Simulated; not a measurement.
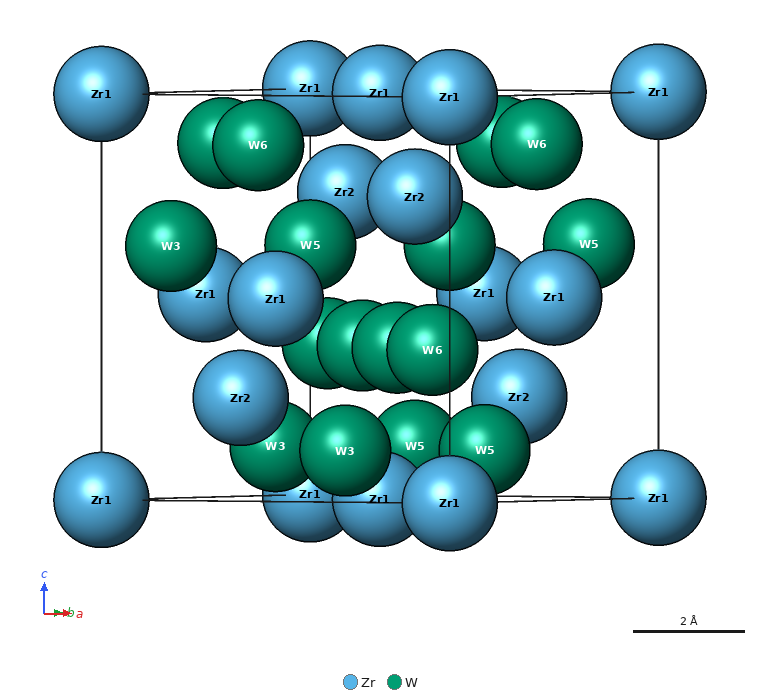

The input geometry of run 1 (spheres-only view of the cell 4 times as large as that of the calculation, set on its symmetry axes, seen at an oblique angle; atoms are numbered from 1 in the order of the input).

**What a change does: single-point calculation on ZrW2**

System: ZrW2 (Fd-3m, 6 atoms in the cell).
Method of run 1: DFT, r2SCAN, plane waves, PAW, Ueff = 4 eV on W d, no spin polarisation.

The structure is a generated one, with these elements put on the sites of a known structure type; it need not be a known phase. Text and figures count atoms from 1; the logs count them from 0 in places.

## Input file, run 1
```yaml
crystal:
  lattice:
    - [0.0, 3.678586, 3.678586]
    - [3.678586, 0.0, 3.678586]
    - [3.678586, 3.678586, 0.0]
  atoms:
    - { symbol: Zr, position: [0.0, 0.0, 0.0] }
    - { symbol: Zr, position: [0.25, 0.25, 0.25] }
    - { symbol: W, position: [0.625, 0.625, 0.625] }
    - { symbol: W, position: [0.125, 0.625, 0.625] }
    - { symbol: W, position: [0.625, 0.625, 0.125] }
    - { symbol: W, position: [0.625, 0.125, 0.625] }
  symmetry: { tolerance: 0.0003 }
kpoints:
  mp_grid: { grid: [4, 4, 4], shift: [0, 0, 0] }
magnetization:
  spin_polarized: false
scf:
  occupations: { method: methfessel_paxton, width: 0.0525 }
hamiltonian:
  pseudopotentials: { kind: paw }
  xc: r2scan
  hubbard: { sites: [{ species: W, l: d, u_eff: 4.0 }], double_counting: fll }
basis:
  ecutwfc: 500
output:
  forces: true
  stress: true
  eigenvalues: true
```

Launched with:
```bash
dft run input.yaml --threads 1 --pin off --max-ram 2560MiB --backend cpu --events-out ev --progress --plain --runs-dir out
```

Hardware: 1 thread of an x86-64 CPU, shared host.

## Output, shortened to warnings, some set-up lines, iterations and results (run 1)
```
Basis set: ecut = 500 eV, 2565 PW (Γ), exchange–correlation on 160×160×160 points (64 copies of the dense FFT grid, shifted against one another)
Symmetry: 48 space group operations
k-points: 8 of 64
Initial density: superposition of atomic densities (chi_scale 0.1, normalization cell, long waves kept (reshape's long-wave potential 0.00 eV rms))
[...]
SCF iter   1: F=—  HF=-49962.928503 eV  |F-HF|=—  |Δ(HF+E_count)|=         —  Δρ=1.11e-1  dr2=3.39e1  dr2_τ=8.86e-1  ethr=3.10e-3  ⟨swp⟩=5.6  Hψ=1472  notcnv=0
SCF iter   2: F=—  HF=-49958.137977 eV  |F-HF|=—  |Δ(HF+E_count)|=    4.79e0  S|Δr|=    0.00e0  Δρ=2.86e-2  dr2=6.28e-1  dr2_τ=1.01e0  ethr=3.10e-3  ⟨swp⟩=4.4  Hψ=814  …
SCF iter   3: F=—  HF=-49959.121786 eV  |F-HF|=—  |Δ(HF+E_count)|=   9.84e-1  S|Δr|=    0.00e0  Δρ=1.64e-2  dr2=2.53e-1  dr2_τ=1.98e-2  ethr=7.85e-4  ⟨swp⟩=2.5  Hψ=578  …
SCF iter   4: F=—  HF=-49959.383204 eV  |F-HF|=—  |Δ(HF+E_count)|=   2.61e-1  S|Δr|=    0.00e0  Δρ=4.61e-3  dr2=4.67e-2  dr2_τ=9.38e-4  ethr=3.17e-4  ⟨swp⟩=2.9  Hψ=617  …
SCF iter   5: F=—  HF=-49959.381614 eV  |F-HF|=—  |Δ(HF+E_count)|=   1.59e-3  S|Δr|=    0.00e0  Δρ=1.34e-3  dr2=3.85e-3  dr2_τ=2.46e-4  ethr=5.83e-5  ⟨swp⟩=2.1  Hψ=592  …
SCF iter   6: F=—  HF=-49959.381360 eV  |F-HF|=—  |Δ(HF+E_count)|=   2.54e-4  S|Δr|=    0.00e0  Δρ=4.29e-4  dr2=5.82e-4  dr2_τ=1.22e-5  ethr=4.82e-6  ⟨swp⟩=2.1  Hψ=420  …
SCF iter   7: F=—  HF=-49959.381278 eV  |F-HF|=—  |Δ(HF+E_count)|=   8.14e-5  S|Δr|=    0.00e0  Δρ=1.29e-4  dr2=6.01e-5  dr2_τ=7.55e-7  ethr=7.28e-7  ⟨swp⟩=2.0  Hψ=435  …
SCF iter   8: F=—  HF=-49959.381273 eV  |F-HF|=—  |Δ(HF+E_count)|=   5.27e-6  S|Δr|=    0.00e0  Δρ=1.57e-5  dr2=3.42e-7  dr2_τ=4.95e-8  ethr=7.51e-8  ⟨swp⟩=2.0  Hψ=475  …
SCF iter   9: F=-49959.381273 eV  HF=-49959.381273 eV  |F-HF|=4.29e-9  |Δ(HF+E_count)|=   4.00e-8  S|Δr|=    0.00e0  Δρ=3.49e-6  dr2=1.66e-8  dr2_τ=2.65e-9  ethr=1.25e-10  …
SCF 1 converged in 9 iterations: F = -49959.381273 eV  dr2 = 1.66e-8
SCF converged after 9 iterations
Stability not checked: this state was not tested for a lower state beside it, because cold or Methfessel-Paxton smearing, or corrected tetrahedra, fill the levels in a way that the test cannot read (fill_not_monotonic; see scf.lower_state_search)
Free energy (F): -49959.381273 eV
Harris-Foulkes:  -49959.381273 eV  (|F-HF|=4.29e-9)
Internal energy: -49959.381273 eV  (E = F + TS)
E sigma→0 (E₀):  -49959.381273 eV
Fermi energy:    20.484020 eV
Step filling:    the computed levels leave a gap of 0.4733 eV = 9.0 smearing widths at the electron count; against every level under it full and every level over it empty, smearing changes F+E_penalty+E_count by +4.66e-9 meV and its σ→0 estimate by -4.39e-8 meV
--- Per-component energies (eV) ---
  E_band       = -502.333440
  E_kinetic    = 2494.091185
  E_local      = -3799.272449  (includes V_loc(G=0)·N_el)
  E_nonlocal   = 167.732353
  E_hartree    = 1364.364407
  E_xc         = -1316.396292
  E_vxc        = -1474.934802  (∫ρ·V_xc dr)
  E_hubbard    = 19.800829  (on-site DFT+U / exact-exchange correction)
  E_vhub       = -1.549231  (the Hubbard potential's part of the band-sum identity)
  E_paw        = -40316.845718  (= ΣΔE_a)
  E_vpaw       = -696.625078  (= ΣTr[D̂ρ^β])
  E_aug_tail   = -0.000164  (compensation charges beyond the density's cutoff)
  E_vtau       = 79.494207  (kinetic-family band-sum trace: ∫τ·v_τ [+ j·A + Jᵃ·Aᵃ] dr)
  E_ewald      = -8570.174147
  E_core_change = -2.681278  (= ΣΔE_core)
  E_smearing   = 0.000000  (= −TS)
  E_closure    = -0.000000  (closes the sum)
  Σ components = -49959.381273   (vs F -49959.381273, Δ=0.00e0)
--- Forces (eV/Å), atoms counted from 1 ---
  atom   1  Zr    -0.00000000    -0.00000000     0.00000000
  atom   2  Zr    -0.00000000    -0.00000000    -0.00000000
  atom   3  W      0.00000000    -0.00000000    -0.00000000
  atom   4  W      0.00000000     0.00000000    -0.00000000
  atom   5  W      0.00000000    -0.00000000     0.00000000
  atom   6  W      0.00000000    -0.00000000     0.00000000
  max |Σ_I F_I| component: 1.39e-17 eV/Å
--- Stress (GPa, compression-positive) ---
       30.358120       0.000000      -0.000000
       -0.000000      30.358120      -0.000000
        0.000000       0.000000      30.358120
  P = ⅓ Tr σ = 30.3581 GPa (303.581 kbar)
Occupation matrices written to [file]
```

The input of run 2 differs as follows (lines with − go, lines with + come):
```diff
-  hubbard: { sites: [{ species: W, l: d, u_eff: 4.0 }], double_counting: fll }
```

Predict how the results change.

The total energies belong to different models, so their difference says nothing on which is more stable or more accurate. The pressure goes from 30.36 to 29.81 GPa. The SCF takes 7 iterations against 9. The two runs start from different initial densities, which also moves the count.

## Output, shortened to warnings, some set-up lines, iterations and results (run 2)
```
Basis set: ecut = 500 eV, 2565 PW (Γ), exchange–correlation on 160×160×160 points (64 copies of the dense FFT grid, shifted against one another)
Symmetry: 48 space group operations
k-points: 8 of 64
Initial density: superposition of atomic densities (neutral atoms: chi_scale 0, normalization atom), corrected by the library's trained network
[...]
SCF iter   1: F=—  HF=-49979.120554 eV  |F-HF|=—  |Δ(HF+E_count)|=         —  Δρ=1.24e-2  dr2=4.07e-1  dr2_τ=3.10e-1  ethr=1.77e-3  ⟨swp⟩=5.4  Hψ=1437  notcnv=0
SCF iter   2: F=—  HF=-49979.219465 eV  |F-HF|=—  |Δ(HF+E_count)|=   9.89e-2  S|Δr|=    0.00e0  Δρ=4.51e-3  dr2=2.75e-2  dr2_τ=7.63e-3  ethr=5.09e-4  ⟨swp⟩=2.5  Hψ=553  …
SCF iter   3: F=—  HF=-49979.223866 eV  |F-HF|=—  |Δ(HF+E_count)|=   4.40e-3  S|Δr|=    0.00e0  Δρ=1.74e-3  dr2=1.53e-3  dr2_τ=1.99e-4  ethr=3.44e-5  ⟨swp⟩=2.0  Hψ=631  …
SCF iter   4: F=—  HF=-49979.224890 eV  |F-HF|=—  |Δ(HF+E_count)|=   1.02e-3  S|Δr|=    0.00e0  Δρ=3.27e-4  dr2=1.31e-4  dr2_τ=1.14e-5  ethr=1.91e-6  ⟨swp⟩=2.2  Hψ=650  …
SCF iter   5: F=—  HF=-49979.224897 eV  |F-HF|=—  |Δ(HF+E_count)|=   6.93e-6  S|Δr|=    0.00e0  Δρ=7.11e-5  dr2=5.01e-6  dr2_τ=3.62e-7  ethr=1.63e-7  ⟨swp⟩=2.0  Hψ=479  …
SCF iter   6: F=—  HF=-49979.224902 eV  |F-HF|=—  |Δ(HF+E_count)|=   5.04e-6  S|Δr|=    0.00e0  Δρ=9.86e-6  dr2=1.63e-7  dr2_τ=2.01e-8  ethr=6.27e-9  ⟨swp⟩=2.0  Hψ=579  …
SCF iter   7: F=-49979.224902 eV  HF=-49979.224902 eV  |F-HF|=3.92e-9  |Δ(HF+E_count)|=   2.12e-8  S|Δr|=    0.00e0  Δρ=2.72e-6  dr2=1.27e-8  dr2_τ=3.81e-10  ethr=1.25e-10  …
SCF 1 converged in 7 iterations: F = -49979.224902 eV  dr2 = 1.27e-8
SCF converged after 7 iterations
Stability not checked: this state was not tested for a lower state beside it, because cold or Methfessel-Paxton smearing, or corrected tetrahedra, fill the levels in a way that the test cannot read (fill_not_monotonic; see scf.lower_state_search)
Free energy (F): -49979.224902 eV
Harris-Foulkes:  -49979.224902 eV  (|F-HF|=3.92e-9)
Internal energy: -49979.224902 eV  (E = F + TS)
E sigma→0 (E₀):  -49979.224902 eV
Entropy (-TS):   0.000000 eV (0.000 meV/atom)
Fermi energy:    20.533530 eV
Step filling:    the computed levels leave a gap of 0.4095 eV = 7.8 smearing widths at the electron count; against every level under it full and every level over it empty, smearing changes F+E_penalty+E_count by +6.42e-7 meV and its σ→0 estimate by -4.38e-6 meV
--- Per-component energies (eV) ---
  E_band       = -502.033066
  E_kinetic    = 2493.344480
  E_local      = -3797.779149  (includes V_loc(G=0)·N_el)
  E_nonlocal   = 167.940557
  E_hartree    = 1363.090253
  E_xc         = -1316.189938
  E_vxc        = -1474.742495  (∫ρ·V_xc dr)
  E_paw        = -40316.775516  (= ΣΔE_a)
  E_vpaw       = -696.518764  (= ΣTr[D̂ρ^β])
  E_aug_tail   = -0.000164  (compensation charges beyond the density's cutoff)
  E_vtau       = 79.538460  (kinetic-family band-sum trace: ∫τ·v_τ [+ j·A + Jᵃ·Aᵃ] dr)
  E_ewald      = -8570.174147
  E_core_change = -2.681278  (= ΣΔE_core)
  E_smearing   = 0.000000  (= −TS)
  E_closure    = 0.000000  (closes the sum)
  Σ components = -49979.224902   (vs F -49979.224902, Δ=0.00e0)
--- Forces (eV/Å), atoms counted from 1 ---
  atom   1  Zr     0.00000000     0.00000000     0.00000000
  atom   2  Zr     0.00000000    -0.00000000     0.00000000
  atom   3  W      0.00000000    -0.00000000     0.00000000
  atom   4  W      0.00000000     0.00000000     0.00000000
  atom   5  W      0.00000000    -0.00000000     0.00000000
  atom   6  W      0.00000000     0.00000000    -0.00000000
  max |Σ_I F_I| component: 2.54e-17 eV/Å
--- Stress (GPa, compression-positive) ---
       29.812939       0.000000      -0.000000
       -0.000000      29.812939      -0.000000
       -0.000000       0.000000      29.812939
  P = ⅓ Tr σ = 29.8129 GPa (298.129 kbar)
```

## The two runs side by side

```tsv
quantity	run 1	run 2
outcome	converged	converged
free energy per atom (eV)	−8326.5635	−8329.8708
pressure (GPa)	30.36	29.81
largest force (eV/Å)	0.000	0.000
SCF iterations	9	7
irreducible k-points	8	8
plane waves at Γ	2565	2565
wall time (shared host)	10 s	6.3 s
```

For both runs: Spin–orbit coupling is left out, which matters for W. The cell is under a pressure of 30 GPa at this level, so it is not at its volume of zero pressure.
